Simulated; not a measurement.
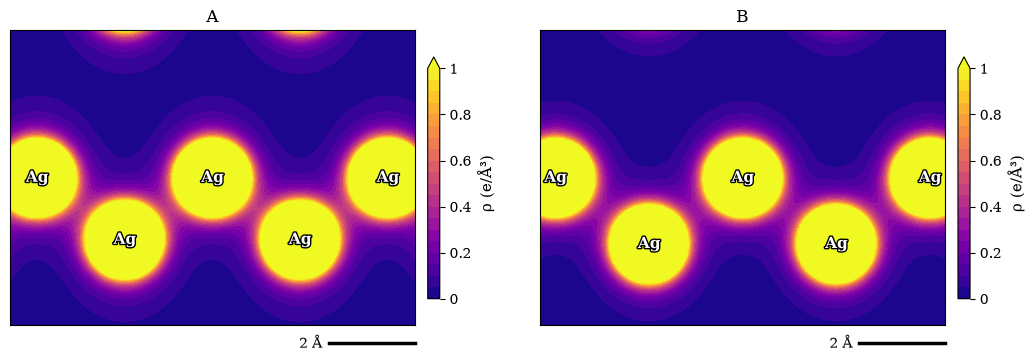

Ag. The valence charge density (pseudo) of two cells that differ in size, on the (101̄) plane of each (indices in the axes of the calculation cell), at one length scale and on one colour scale; one has 24.0 and the other 29.2 Å³ an atom.

These are results of DFT, LDA (PW92), plane waves (420 eV) with PAW, scalar-relativistic, not measurements.

The density is the valence pseudo-density of a PAW calculation; it isn't the true density close to the nuclei.

> Which is the denser cell? Describe the effect of the change.

Panel A is the smaller cell, by 18 % in volume. From the larger cell to the smaller, the shortest Ag–Ag contact goes from 2.67 to 2.50 Å, and the density at its midpoint from 0.32 to 0.45 e/Å³; the pressure goes from −4.3 to 5 GPa.

Timing: of two timed runs behind this (inputs of 2 atoms), the shorter took 1.5 s of wall time and the longer 1.6 s, on 2 threads (processor not recorded). The program was a development build.
